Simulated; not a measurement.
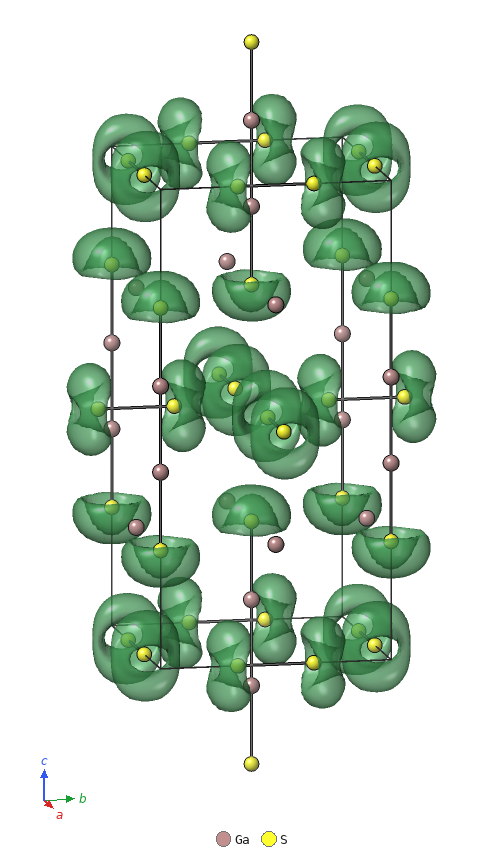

The picture shows: Ga2S3. Isosurface of the ELF at 0.85 (green), seen slightly off an axis. Core shells and regions of very low density are left out. Sticks mark near contacts.

Space group I4/mmm; a cell that goes back to a database of computed crystals (as listed there, or changed since), not necessarily the ambient phase; started from the K2Ga3-139 prototype, which need not be the ambient phase.

Level of theory: DFT, r2SCAN+rVV10, plane waves, PAW.

Question: Where are the electrons localised?

Answer: The ELF exceeds this value in twelve rings or bowls of non-bonding electrons around S, counted in one cell of 20 atoms. Any copies at cell faces, edges or corners count once.

Values along some short contacts:
S–S (2.02 Å): the ELF peaks at about 0.80 between the atoms (a covalent bond). Ga–S (2.07 Å): the ELF peaks at about 0.80 in the valence shell of S, 0.8 Å from its nucleus, and is about 0.70 at the midpoint.

Timing: the r2SCAN+rVV10 relaxation behind this (10 atoms in its input) needed 1.8 min on 4 threads of Arm Neoverse V1, with a peak memory of 2.1 GiB. The host was shared, so the time is rough. The program was a development build.
